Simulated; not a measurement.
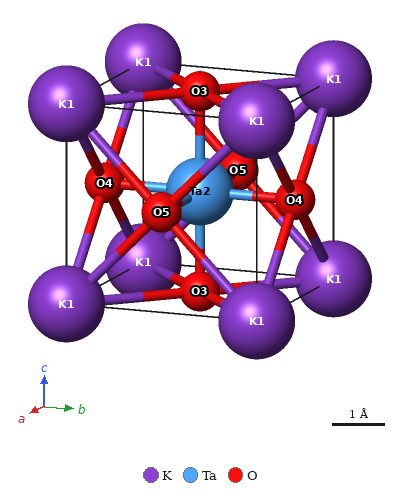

The structure (ball-and-stick view of the cell of the calculation, seen slightly off an axis; atoms are numbered from 1 in the order of the input).

## Dielectric-response calculation of KTaO$_{3}$

The run: dielectric-response calculation of KTaO$_{3}$ (Pm-3m, 5 atoms in the cell). Method and program: DFT, r2SCAN, plane waves, PAW, no spin polarisation.

The structure was built on a prototype by a generator; it need not be a known phase. The geometry comes from this level: r2SCAN. Figures and captions count atoms from 1; the log counts them from 0 in places.

Log
```
Engine: dft, aarch64-unknown-linux-gnu
Pseudopotentials: kind: paw
Pseudopotential: K, paw, valence charge 9, recommended cutoff 500 eV (meta_gga), K.paw
Pseudopotential: Ta, paw, valence charge 13, recommended cutoff 500 eV (meta_gga), Ta.paw
Pseudopotential: O, paw, valence charge 6, recommended cutoff 500 eV (meta_gga), O.paw
Functional definition: r2SCAN
  parameter k0 = 0.174
  parameter k1 = 0.065
  parameter a1 = 4.9479
  exchange = r2scan_x(k0 = k0, k1 = k1, a1 = a1)
  correlation = r2scan_c
Crystal: 5 atoms, lattice volume = 63.527 Å³
Basis set: ecut = 500 eV, 1575 PW (Γ), exchange–correlation on 120×120×120 points (64 copies of the dense FFT grid, shifted against one another)
Bands: 25, of which v1, the nominal top of the filled ones, is band 20 counted from 1 (19 counted from 0)
Symmetry: 48 space group operations
k-points: 40 of 216 (irreducible under 8 space group operations, time reversal used)
Non-local potential: K, projectors of the file, l = 0: 3, l = 1: 2, l = 2: 2
Non-local potential: Ta, projectors of the file, l = 0: 3, l = 1: 2, l = 2: 2, l = 3: 1
Non-local potential: O, projectors of the file, l = 0: 2, l = 1: 2, l = 2: 1
PAW form: soft (Blöchl's): semilocal exchange-correlation on the pseudo side does not see the compensation charge
PAW frozen core: K, regenerated for the run's functional (the file was generated under x = pbe(κ = 0.804, μ = 0.2195149727645171), c = pbe(β = 0.06672455060314922))
PAW frozen core: Ta, regenerated for the run's functional (the file was generated under x = pbe(κ = 0.804, μ = 0.2195149727645171), c = pbe(β = 0.06672455060314922))
PAW frozen core: O, regenerated for the run's functional (the file was generated under x = pbe(κ = 0.804, μ = 0.2195149727645171), c = pbe(β = 0.06672455060314922))
PAW one-centre angular grid: K, 302 points (default); XC on 160 Gauss nodes
PAW one-centre angular grid: Ta, 590 points (default); XC on 160 Gauss nodes
PAW one-centre angular grid: O, 302 points (default); XC on 160 Gauss nodes
Initial density: superposition of atomic densities (neutral atoms: chi_scale 0, normalization atom), corrected by the library's trained network
Initial wavefunctions: pseudopotential atomic-orbital guess
Functional: x = r2scan, c = r2scan; τ floored in thin density (d = 2e-4 eV/Å³)
SCF iter   1: F=—  HF=-13199.317827 eV  |F-HF|=—  |Δ(HF+E_count)|=         —  Δρ=1.01e-2  dr2=7.56e-2  dr2_τ=2.48e-1  ethr=1.77e-3  ⟨swp⟩=4.8  Hψ=4267  notcnv=0  defer=102
preconditioner: auto → Resta (q_TF=auto, 2.526 Å⁻¹)  ε∞=4.2  [insulator: Δε(μ)=2.850 eV  Ē_g=14.157 eV  n_scr=18 (ndim 8)  ℏωp=25.5 eV  f_vac=0.013  ε∞_Penn≈4.2]
SCF iter   2: F=—  HF=-13199.385700 eV  |F-HF|=—  |Δ(HF+E_count)|=   6.79e-2  Δρ=5.16e-3  dr2=6.97e-3  dr2_τ=3.65e-3  ethr=1.89e-4  ⟨swp⟩=2.4  Hψ=2038  notcnv=0  defer=104
SCF iter   3: F=—  HF=-13199.385908 eV  |F-HF|=—  |Δ(HF+E_count)|=   2.07e-4  Δρ=2.10e-3  dr2=1.70e-3  dr2_τ=1.85e-4  ethr=1.74e-5  ⟨swp⟩=2.0  Hψ=1050  notcnv=0  defer=110
SCF iter   4: F=—  HF=-13199.385863 eV  |F-HF|=—  |Δ(HF+E_count)|=   4.49e-5  Δρ=2.73e-4  dr2=2.73e-5  dr2_τ=5.26e-6  ethr=4.25e-6  ⟨swp⟩=2.1  Hψ=1430  notcnv=0  defer=110
SCF iter   5: F=—  HF=-13199.385873 eV  |F-HF|=—  |Δ(HF+E_count)|=   1.07e-5  Δρ=7.91e-5  dr2=4.88e-6  dr2_τ=2.90e-7  ethr=6.81e-8  ⟨swp⟩=2.0  Hψ=1668  notcnv=0  defer=47
SCF iter   6: F=—  HF=-13199.385879 eV  |F-HF|=—  |Δ(HF+E_count)|=   5.54e-6  Δρ=2.03e-5  dr2=2.53e-7  dr2_τ=3.52e-8  ethr=1.22e-8  ⟨swp⟩=2.0  Hψ=1504  notcnv=0  defer=40
SCF iter   7: F=—  HF=-13199.385879 eV  |F-HF|=—  |Δ(HF+E_count)|=   4.07e-7  Δρ=7.57e-6  dr2=3.92e-8  dr2_τ=1.22e-9  ethr=6.31e-10  ⟨swp⟩=2.5  Hψ=1307  notcnv=0  defer=40
SCF iter   8: F=—  HF=-13199.385879 eV  |F-HF|=—  |Δ(HF+E_count)|=   2.51e-9  Δρ=1.02e-6  dr2=7.90e-10  dr2_τ=1.47e-11  ethr=9.81e-11  ⟨swp⟩=2.1  Hψ=1316  notcnv=0  defer=40
SCF iter   9: F=-13199.385879 eV  HF=-13199.385879 eV  |F-HF|=0.00e0  |Δ(HF+E_count)|=  3.82e-11  Δρ=7.61e-8  dr2=2.96e-12  dr2_τ=5.03e-13  ethr=1.00e-12  ⟨swp⟩=9.3  Hψ=3927  notcnv=0
SCF 1 converged in 9 iterations: F = -13199.385879 eV  dr2 = 2.96e-12
  greatest PAW one-centre occupation: 0.998 electrons in one spin orbital (limit 2), on the Ta atom at site 1 (counted from 0), in its partial waves of l = 0
DFPT response loops at Γ: preconditioner auto → none (the input reference at scf.mixing.eps_inf says where Resta's filter doesn't serve); β = 0.50; Broyden in place of MSR1
── the response to a field inside a basis, on 8×8×8 k-points: an SCF that follows is theirs, and a resumed run solves both again ──
Bands: 21, of which v1, the nominal top of the filled ones, is band 20 counted from 1 (19 counted from 0)
k-points: 20 of 512
Initial density: handed on by an earlier stage of this run
Initial wavefunctions: pseudopotential atomic-orbital guess (no wavefunctions were taken with the density)
Eigensolver: Dense (20 Hₖ)
SCF iter   1: F=—  HF=-13199.374753 eV  |F-HF|=—  |Δ(HF+E_count)|=         —  Δρ=1.62e-4  dr2=3.93e-6  dr2_τ=6.78e-6  ethr=1.00e-1
preconditioner: auto → Resta (q_TF=auto, 2.526 Å⁻¹)  ε∞=5.7  [insulator: Δε(μ)=2.890 eV  Ē_g=11.712 eV  n_scr=18 (ndim 8)  ℏωp=25.5 eV  f_vac=0.013  ε∞_Penn≈5.7]
SCF iter   2: F=—  HF=-13199.374761 eV  |F-HF|=—  |Δ(HF+E_count)|=   8.58e-6  Δρ=8.11e-5  dr2=5.98e-7  dr2_τ=8.47e-7  ethr=9.83e-9
SCF iter   3: F=—  HF=-13199.374764 eV  |F-HF|=—  |Δ(HF+E_count)|=   2.13e-6  Δρ=3.60e-5  dr2=1.36e-7  dr2_τ=1.41e-7  ethr=1.49e-9
SCF iter   4: F=-13199.374764 eV  HF=-13199.374764 eV  |F-HF|=1.52e-9  |Δ(HF+E_count)|=   6.87e-7  Δρ=2.87e-6  dr2=3.13e-9  dr2_τ=3.01e-10  ethr=3.41e-10
SCF 1 converged in 4 iterations: F = -13199.374764 eV  dr2 = 3.13e-9
DFPT response loops at Γ: mixed as the last ones told, above
SCF converged after 9 iterations
Free energy (F): -13199.385879 eV
Harris-Foulkes:  -13199.385879 eV  (|F-HF|=0.00e0)
Internal energy: -13199.385879 eV  (E = F + TS)
E sigma→0 (E₀):  -13199.385879 eV
Fermi energy:    8.380345 eV
--- Per-component energies (eV) ---
  E_band       = -289.448294
  E_kinetic    = 1149.445185
  E_local      = -2224.245698  (includes V_loc(G=0)·N_el)
  E_nonlocal   = 168.535120
  E_hartree    = 778.754972
  E_xc         = -559.900831
  E_vxc        = -726.489228  (∫ρ·V_xc dr)
  E_paw        = -9690.886805  (= ΣΔE_a)
  E_vpaw       = -256.489622  (= ΣTr[D̂ρ^β])
  E_aug_tail   = 0.003109  (compensation charges beyond the density's cutoff)
  E_vtau       = 42.282884  (kinetic-family band-sum trace: ∫τ·v_τ [+ j·A + Jᵃ·Aᵃ] dr)
  E_ewald      = -2820.042644
  E_core_change = -1.048288  (= ΣΔE_core)
  E_smearing   = -0.000000  (= −TS)
  E_closure    = 0.000000  (closes the sum)
  Σ components = -13199.385879   (vs F -13199.385879, Δ=0.00e0)
--- Band table (eV; the first three rows and the last of 40) ---
  k-point 0: bands = ["-60.9572", "-26.7622", "-26.7622", "-26.7622", "-19.9770", "-10.1370", "-9.4791", "-9.4791", "-2.7630", "-2.7630", "-2.7630", "5.8986", "5.8986", "5.8986", "7.2964", "7.2964", "7.2964", "7.7410", "7.7410", "7.7410", "11.0057", "11.0057", "11.0057", "15.5393", "15.5393"]
  k-point 1: bands = ["-60.9571", "-26.7874", "-26.7613", "-26.7613", "-19.9702", "-10.0681", "-9.4738", "-9.3181", "-2.7530", "-2.7530", "-2.7299", "5.2108", "5.8738", "5.8738", "6.9230", "6.9230", "7.0770", "7.1778", "7.6278", "7.6278", "11.0424", "11.7756", "11.7756", "15.5493", "16.1262"]
  k-point 2: bands = ["-60.9568", "-26.8370", "-26.7595", "-26.7595", "-19.9565", "-10.0311", "-9.4630", "-8.8418", "-2.7330", "-2.7330", "-2.6626", "3.6212", "5.8344", "5.8344", "6.2987", "6.2987", "6.4494", "6.9549", "7.5407", "7.5407", "11.1181", "13.1403", "13.1403", "15.5649", "17.0076"]
  k-point 39: bands = ["-60.9558", "-26.8525", "-26.8525", "-26.8525", "-19.9208", "-8.5254", "-8.5254", "-8.5254", "-3.0164", "-3.0164", "-3.0164", "2.8327", "2.8481", "2.8481", "4.4497", "4.4497", "4.4497", "8.3803", "8.3803", "8.3803", "15.3006", "15.3006", "15.3006", "18.0467", "18.0467"]
--- Dielectric response (ions clamped): 3 representative field directions + reference, inside a basis on a mesh of 512 k-points (Σ response iterations 15) ---
  ε∞ (high-frequency dielectric tensor):
        4.911155     0.000000     0.000000
        0.000000     4.911155     0.000000
        0.000000     0.000000     4.911155
  Born effective charges Z* (e; rows j = field, columns β = displacement):
    site 0:
         1.13332    0.00000   -0.00000
        -0.00000    1.13332   -0.00000
        -0.00000    0.00000    1.13332
    site 1:
         8.55248    0.00000    0.00000
        -0.00000    8.55248    0.00000
         0.00000    0.00000    8.55248
    site 2:
        -1.65047    0.00000    0.00000
        -0.00000   -1.65047   -0.00000
         0.00000    0.00000   -6.38487
    site 3:
        -1.65047    0.00000   -0.00000
         0.00000   -6.38487   -0.00000
        -0.00000    0.00000   -1.65047
    site 4:
        -6.38487   -0.00000   -0.00000
        -0.00000   -1.65047   -0.00000
        -0.00000    0.00000   -1.65047
  Z* charge neutrality: 1.224e-3 e pre-enforcement
  solved inside a basis spanned on kpoints, on 8×8×8 k-points, its susceptibility summed on 10×10×10: ε∞ is read to err by 1.5e-2, Z* by 3.4e-2 e (field_mesh: kpoints solves on kpoints); Z* is corrected for what the basis lacks
```

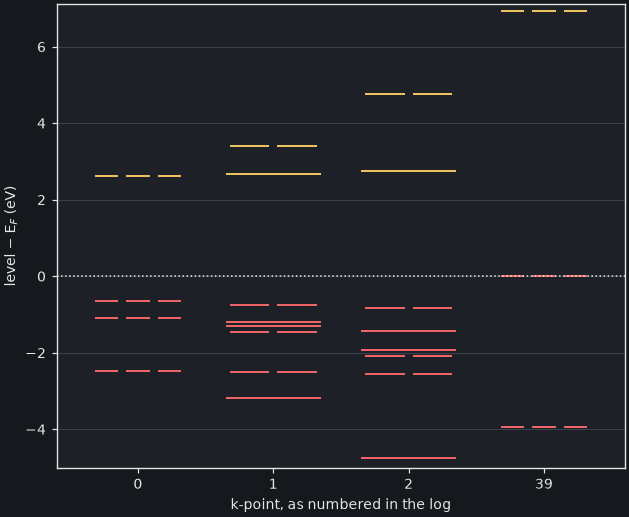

Kohn–Sham levels near the Fermi level (dotted) at the few k-points that the log prints; levels within 0.02 eV of each other stand side by side. Among these points the highest filled and lowest empty levels are 2.63 eV apart, which is the gap on the mesh.

This output came from the following input.

Input
```yaml
crystal:
  lattice:
    - [3.9901311086, 0.0, 0.0]
    - [0.0, 3.9901311086, 0.0]
    - [0.0, 0.0, 3.9901311086]
  atoms:
    - { symbol: K, position: [0.0, 0.0, 0.0] }
    - { symbol: Ta, position: [0.5, 0.5, 0.5] }
    - { symbol: O, position: [0.5, 0.5, 0.0] }
    - { symbol: O, position: [0.5, 0.0, 0.5] }
    - { symbol: O, position: [0.0, 0.5, 0.5] }
kpoints:
  mp_grid: { grid: [6, 6, 6] }
hamiltonian:
  xc: r2scan
scf:
  occupations: { method: fixed }
dielectric: {}
```

Launched with:
```bash
dft run input.yaml --threads 4 --pin off --max-ram 7372MiB --backend cpu --events-out ev --progress --plain --runs-dir out
```

Results in brief

| quantity | value |
| --- | --- |
| outcome | converged |
| space group (tolerance 0.01 Å) | Pm-3m (221) |
| electrons treated | 40 |
| free energy | −13199.3859 eV |
| Fermi energy | 8.380 eV |
| gap on the k-point mesh | 2.63 eV |
| ε∞ (xx, yy, zz) | 4.91, 4.91, 4.91 |
| Born charges (mean of the diagonal) | Ta2 (8.55 e); all 3 O atoms (−3.23 e); K1 (1.13 e) |
| hardware | 4 threads of Arm Neoverse V1, 24 GiB of memory available, shared host |
| wall time | 30 s (CPU time 1.8 min) |
| peak memory | 0.89 GiB |

Remarks

Spin–orbit coupling is left out, which matters for Ta.
